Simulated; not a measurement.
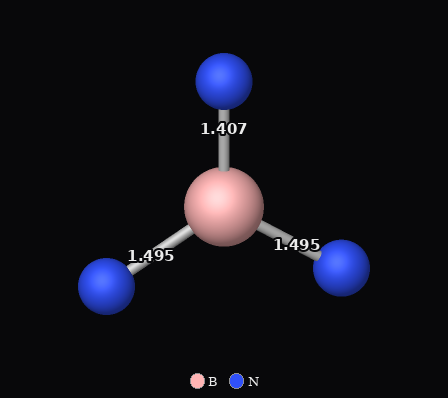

The surroundings of site B1 (at 0.250, 0.381, 0.875) in BN in space group I-42d, with bond lengths in Å.

Source of the atomic positions: the end point of a relaxation with DFT PBE, scalar-relativistic, plane waves, PAW; the starting structure was generated, so it need not be a known form of this composition.

```
CELL_PARAMETERS angstrom
6.03069 0.00000 0.00000
0.00000 6.03069 0.00000
0.00000 0.00000 3.88189
ATOMIC_POSITIONS crystal
B 0.25000 0.38149 0.87500
B 0.75000 0.61851 0.87500
B 0.88149 0.25000 0.62500
B 0.11851 0.75000 0.62500
N 0.11483 0.25000 0.62500
N 0.88517 0.75000 0.62500
N 0.75000 0.38517 0.87500
N 0.25000 0.61483 0.87500
B 0.75000 0.88149 0.37500
B 0.25000 0.11851 0.37500
B 0.38149 0.75000 0.12500
B 0.61851 0.25000 0.12500
N 0.61483 0.75000 0.12500
N 0.38517 0.25000 0.12500
N 0.25000 0.88517 0.37500
N 0.75000 0.11483 0.37500
```

Bond valence s = exp((R0 − d)/b), R0 fitted to published crystal structures with b = 0.37 Å; R0 in Å: B3+–N 1.483.

Question: Calculate the bond-valence sum of B1 from the bonds drawn.

Answer: 1 × 1.228 + 2 × 0.968 = 3.16 v.u., against a formal valence of 3: overbonded (bonds short for this ion) by 0.16.

Question: And over the whole structure?

Answer:
```json
{"site": "B1", "x, y, z": "0.250, 0.381, 0.875", "formal valence": "+3", "bond-valence sum": "3.26", "difference": "0.26"}
{"site": "N1", "x, y, z": "0.115, 0.250, 0.625", "formal valence": "−3", "bond-valence sum": "3.26", "difference": "0.26"}
```

These sums include all anions within 5 Å. The global instability index (root mean square of the differences over all atoms) is 0.26 v.u.: above 0.2, which by the usual rule of thumb marks a strained structure, or a parameter that doesn't suit the bond. Cells relaxed with PBE tend to have slightly long bonds, which would lower such sums; a cell held at other lengths needn't follow.

Cost: the PBE cell relaxation behind this (8 atoms in its input) took 48 s (wall time) on one thread of Arm Neoverse V1, with a peak memory of 0.35 GiB. Command: `dft run input.yaml --threads 1 --pin off --max-ram 2560MiB --backend cpu --events-out ev --progress --plain --runs-dir out`. The host was shared, and the program was a development build.
